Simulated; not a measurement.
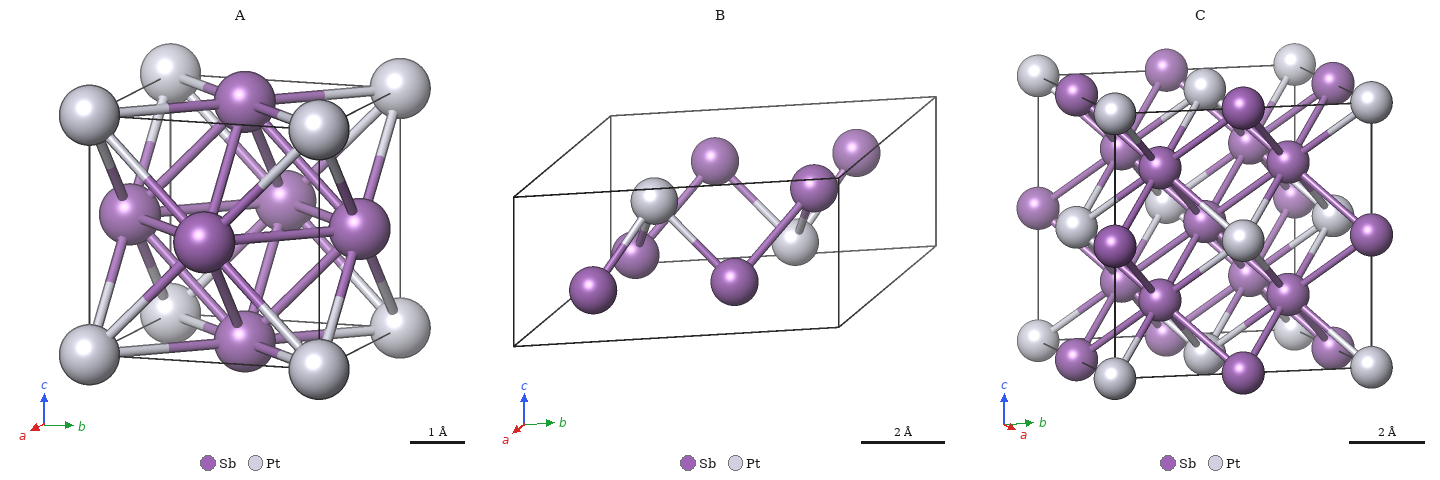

Three structures of Sb3Pt, each relaxed to rest (conventional cells in solid outline, small ones repeated, each panel with its own scale). Method: DFT PBE, scalar-relativistic, plane waves, PAW, without spin polarisation.

Name the structure in each panel.

A: Cu₃Au (L1₂) type, Pm-3m; B: 8 atoms a cell on a primitive hexagonal lattice, P6_3/mmc; C: D0₃ (BiF₃ or Fe₃Al type), Fm-3m.

Which of these is lowest in energy, and how far above it do the others lie?

B, then C (+291 meV/atom) and A (+302 meV/atom), energies at zero smearing.

Collect the results in a table.

| panel | structure | E − E(lowest) (meV/atom) | volume (Å³/atom) | gap (eV) |
| --- | --- | --- | --- | --- |
| B | P6_3/mmc | 0 | 26.2 | metal |
| C | Fm-3m | 291 | 23.4 | metal |
| A | Pm-3m | 302 | 23.6 | metal |

Some of these may be structure types tried for this composition rather than known phases, and the most stable form need not be among them. Gaps are taken on the k-mesh, the band path or extra points of each run.

Cost: 3 timed runs behind this (PBE cell relaxation; inputs of 4 to 8 atoms) needed 38 s to 3.3 min of wall time each, on one thread of Arm Neoverse V2 or Intel Xeon Platinum 8488C (Sapphire Rapids). The hosts were shared with other jobs. The program was a development build.
